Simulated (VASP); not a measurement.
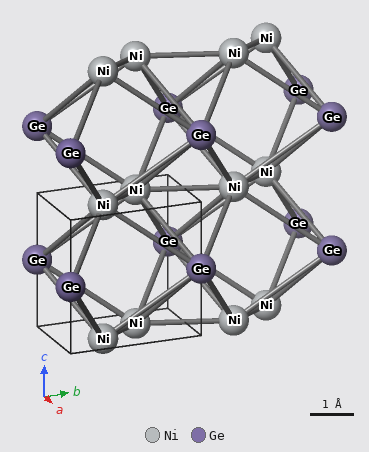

Starting structure of crystalline Ni2Ge (a generated structure, set up in P6/mmm). Style: ball-and-stick. Shown: the cell of the calculation, repeated 1 × 2 × 2 with one cell outlined, slightly off an axis.

The run lets cell and atoms move.

Method: Kohn-Sham DFT of a periodic cell, PBE, VASP PAW PBE potentials, recommended in VASP.

The input:
```
ALGO = Fast ; EDIFF = 1E-4
EDIFFG = -0.08 ; ENCUT = 520
GGA = PE ; IBRION = 2
ISIF = 3 ; ISMEAR = 0
ISPIN = 2 ; LASPH = T
LCHARG = F ; LMAXMIX = 4
LORBIT = 11 ; LREAL = F
LWAVE = F ; MAGMOM = 1 1 0
NELM = 60 ; NSW = 24
PREC = Normal ; SIGMA = 0.15
```

Command:
```bash
cat potpaw_PBE.64/Ni/POTCAR potpaw_PBE.64/Ge_d/POTCAR > POTCAR
mpirun -np 1 vasp_std > vasp.out
```

The structure:
```xyz
3
Lattice="4.0594 0.0000 0.0000 -2.0297 3.5156 0.0000 0.0000 0.0000 3.1699" Properties=species:S:1:pos:R:3 pbc="T T T"
Ni    0.0000    2.3437    0.0000
Ni    2.0297    1.1719    0.0000
Ge    0.0000    0.0000    1.5850
```

> Predict the outcome.

No atom moves by more than 0.005 Å relative to the cell. The drawn cell changes as follows: a = b 4.059 → 4.052 Å (−0.2 %), c 3.170 → 2.626 Å (−17.2 %); the volume changes by −17.5 %. Near-neighbour distances that change, for instance: Ni–Ni 3.170 → 2.626 Å, Ge–Ge 3.170 → 2.626 Å, Ge–Ni 2.829 → 2.683 Å, Ni–Ni 2.344 → 2.339 Å. The space group stays P6/mmm (No. 191). The energy falls by 184 meV per atom in 6 geometry steps. All forces vanish by symmetry, so only the cell relaxes. Pressure: −11.74 GPa at the start and −0.06 GPa at the end. The volume changes by over a tenth within one run on a fixed set of plane waves, so the end point should be relaxed again from the new cell.

After the run, drawn alike:

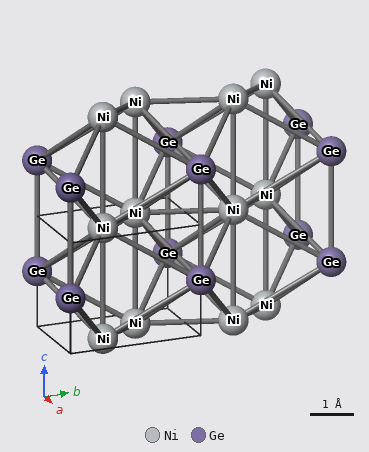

Limits of the set-up: only the magnetic order of this start and cell was tried (total moment 0.0 μB per cell).

Time and hardware: the PBE cell relaxation behind this (3 atoms in its input) took 2.1 min of wall time on one MPI rank of Intel Xeon Platinum 8259CL (Skylake/Cascade Lake). The host was shared, so the time is rough.
